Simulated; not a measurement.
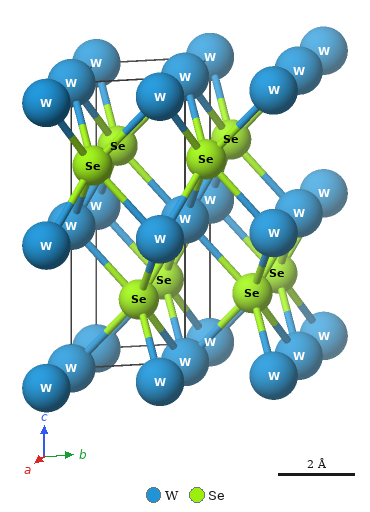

This is the input geometry for a relaxation of a crystal of WSe (built on the nickel arsenide type). The picture is a ball-and-stick view of the cell of the calculation, repeated 2 × 2 × 1 with one cell outlined, seen slightly off an axis.

Method: DFT PBE, scalar-relativistic, plane waves, PAW.

Input file:
```yaml
crystal:
  lattice:
    - [3.1611935885, 0.0, 0.0]
    - [-1.5805967942, 2.7376739539, 0.0]
    - [0.0, 0.0, 7.6608664315]
  atoms:
    - { symbol: W, position: [0.0, 0.0, 0.0] }
    - { symbol: W, position: [0.0, 0.0, 0.5] }
    - { symbol: Se, position: [0.3333333333, 0.6666666667, 0.25] }
    - { symbol: Se, position: [0.6666666667, 0.3333333333, 0.75] }
basis:
  ecutwfc: 420
kpoints:
  mp_grid: { grid: [18, 18, 6] }
hamiltonian:
  xc: pbe
scf:
  occupations: { method: gaussian, width: 0.1 }
output:
  forces: true
  stress: true
  eigenvalues: true
  write_density: true
  write_potential: true
  elf: true
  volumetric_format: npy
relax:
  adjacent_minimum: "off"
  f_tol: 0.01
  max_steps: 80
  cell: { stress_tol: 0.05 }
```

Run as
```bash
dft run input.yaml --threads 1 --pin off --max-ram 2560MiB --backend cpu --events-out ev --progress --plain --runs-dir out
```

### Predict the outcome.

After 3 accepted moves (5 points after the start) the energy has fallen by 2.1 meV per cell of the calculation. All forces vanish by symmetry, so only the cell relaxes. The pressure goes from −0.33 to 0.00 GPa. The line search rejected the trial step at point 1 of the run, counted from 0. The SCF was repeated once at an unchanged geometry on a basis and grid sized afresh for the cell, which shifted the energy by less than 0.05 meV per cell of the calculation at most. The atoms keep their places relative to the cell (all moves are under 0.005 Å). Cell: a = b 3.161 → 3.146 Å (−0.5 %), c 7.661 → 7.709 Å (+0.6 %). Volume −0.3 %. Some distances before and after: W1–W1 3.161 → 3.146 Å. The space group stays P6_3/mmc (No. 194).

Final geometry:

```
W Se
1.0
     3.14626    0.00000    0.00000
    -1.57313    2.72474    0.00000
     0.00000    0.00000    7.70929
W Se
2 2
Direct
  0.00000 0.00000 0.00000
  0.00000 0.00000 0.50000
  0.33333 0.66667 0.25000
  0.66667 0.33333 0.75000
```

A run of the PBE cell relaxation behind this (4 atoms in its input) took 97 s of wall time on one thread of Arm Neoverse V2, with a peak memory of 0.53 GiB. The host was shared, so the time is rough. The program was a development build.
